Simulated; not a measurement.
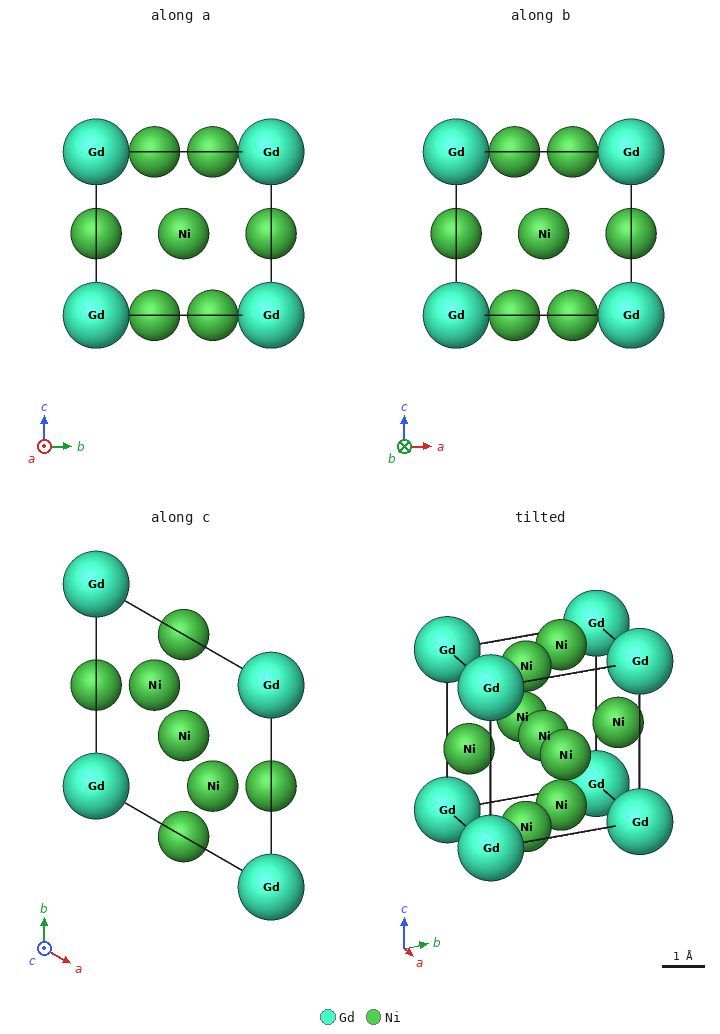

Spheres-only model, viewed along the a axis, along the b axis, along the c axis and slightly off an axis. Thin lines show the conventional unit cell, with boundary atoms drawn in all their periodic places.

Lattice parameters: a = 4.824 Å, b = 4.824 Å, c = 3.903 Å, α = 90.00°, β = 90.00°, γ = 120.00°. Put a along x and b in the xy plane.

### Express the structure as a POSCAR file.

```
Gd Ni
1.0
     4.824    0.000    0.000
    -2.412    4.178    0.000
     0.000    0.000    3.903
Gd Ni
1 5
Direct
  0.0000 0.0000 0.0000
  0.3333 0.6667 0.0000
  0.6667 0.3333 0.0000
  0.5000 0.0000 0.5000
  0.5000 0.5000 0.5000
  0.0000 0.5000 0.5000
```

Its origin is a structure type filled with these elements by a generator (whether the compound takes this form wasn't checked). Earlier steps of the study, as a rule a relaxation of our own, may have changed the cell and positions, so they can lie some per cent off the listed ones. A calculation with the program used it as input.

Timing: the PBEsol single point behind this (36 atoms in its input) needed 3.1 min (wall time) on 8 threads of Arm Neoverse V1, with a peak memory of 8 GiB. The host was shared with other jobs. The program was a development build.
